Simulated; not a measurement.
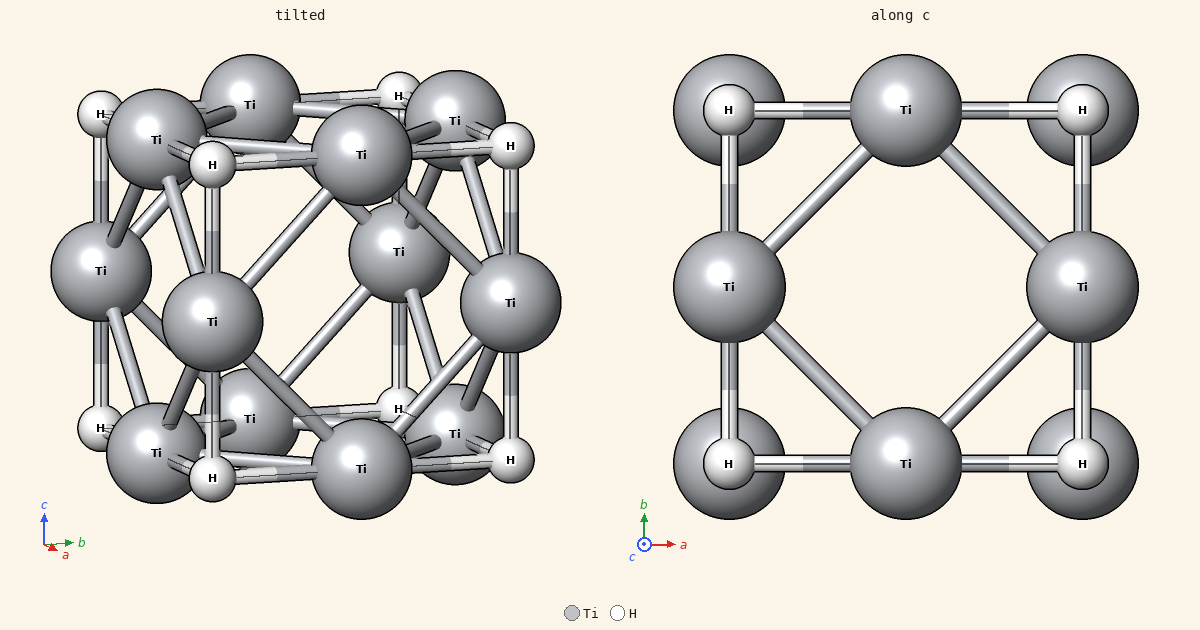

The structure above is drawn in ball-and-stick style and viewed slightly off an axis and along the c axis. Thin lines show the conventional unit cell, with boundary atoms drawn in all their periodic places. Cell: a = 3.98 Å, b = 3.98 Å, c = 3.98 Å, α = 90.00°, β = 90.00°, γ = 90.00°.

The initial geometry was a random cell made by a generator, so it need not be a real form of the compound. Earlier steps of the study, as a rule a relaxation of our own, may have changed the cell and positions, so they can lie some per cent off the listed ones. It was the input of a calculation with the program.

### Summary of the structure:

The material is Ti3H. It is primitive cubic, space group Pm-3m (No. 221). It belongs to the family called ReO₃ type. Atoms per cell: 4 (3 Ti, 1 H). About every Ti there are eight Ti and two H (about 2.8 Å to Ti, 2.0 Å to H). The coordination shell of H holds six Ti in an octahedral arrangement at about 2.0 Å. The bonds build a three-dimensional framework.

Level of theory and settings: unnamed code, DFT PBE, scalar-relativistic, plane waves, PAW, a cutoff energy of 420 eV, k-grid 12×12×12, Gaussian smearing of 0.1 eV, no spin polarisation.

### Is it conducting or gapped at this level?

No gap: in this calculation bands cross the Fermi level.

### Estimate the Bader charges.

Ti +0.30 e; H -0.90 e.

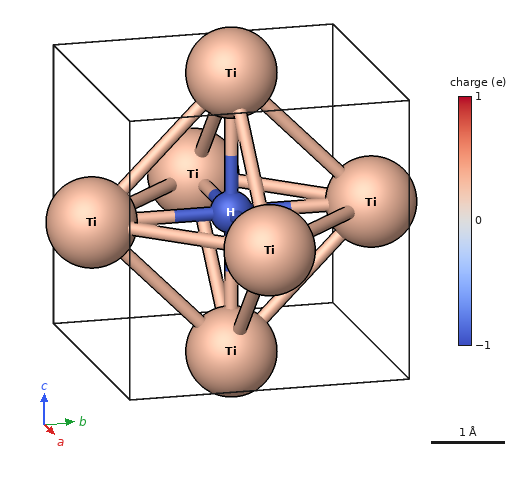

The atoms coloured by those charges. The run's cell of 4 atoms is drawn, so axes and origin can differ from the first picture.

### Are forces and stress small enough to call this relaxed?

Yes. All forces vanish to within 0.01 eV/Å. The pressure is 0.0 GPa, close to zero.

The PBE single point behind this (4 atoms in its input) took 93 s on one thread of Intel Xeon at 2.5 GHz (Skylake/Cascade Lake), with a peak memory of 0.43 GiB. The command was `dft run input.yaml --threads 1 --pin off --max-ram 2560MiB --backend cpu --events-out ev --progress --plain --runs-dir out`. The host was shared with other jobs. The program was a development build.
